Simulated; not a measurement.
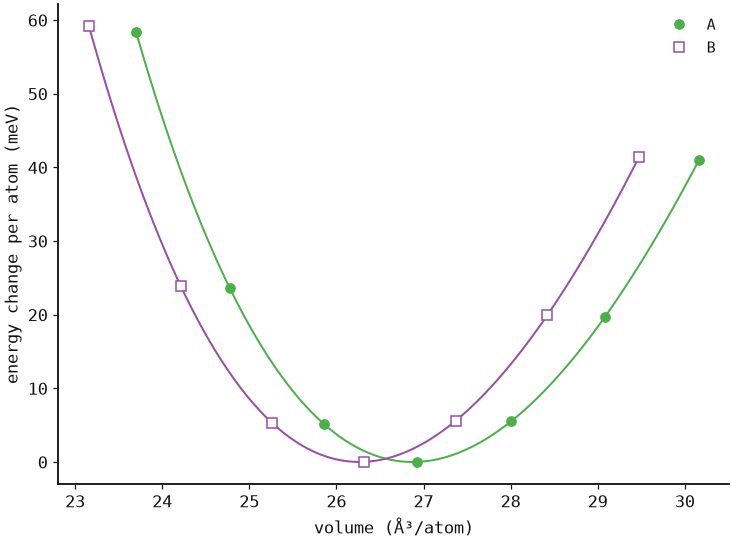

The figure compares two calculations of the energy against volume, each curve from its own zero. The first is for Al, space group Fd-3m (No. 227).

The cell holds 2 atoms.

Method: plane-wave DFT, scalar-relativistic PAW made under PBE with cores redone for the functional, no dispersion; the given relaxed cell is scaled uniformly, energy at zero smearing counts from the unscaled cell, pressure at the given Fermi-Dirac smearing is positive in compression. Level: LDA, no spin polarisation.

```tsv
setting	value
wave cutoff	420 eV
smearing width	0.1 eV
k mesh	10×10×10
```

In the second, the level changes from LDA to PBEsol, each curve being scaled from that level's own relaxed cell.

Q: Which of A and B is the second calculation, and what did the change do?

A: A. The equilibrium volume rises from 26.26 to 26.88 Å³/atom (+2.4 %) and the bulk modulus falls from 41.4 to 40.0 GPa (−3.4 %).

V0 and the bulk modulus come from third-order Birch–Murnaghan fits.

Run times: 14 timed runs behind this (inputs of 2 atoms) took 0.51 to 1.4 s of wall time each (median 0.68 s), on 2 threads of Arm Neoverse V1 (where recorded). Some hosts were shared with other jobs. The program was a development build.
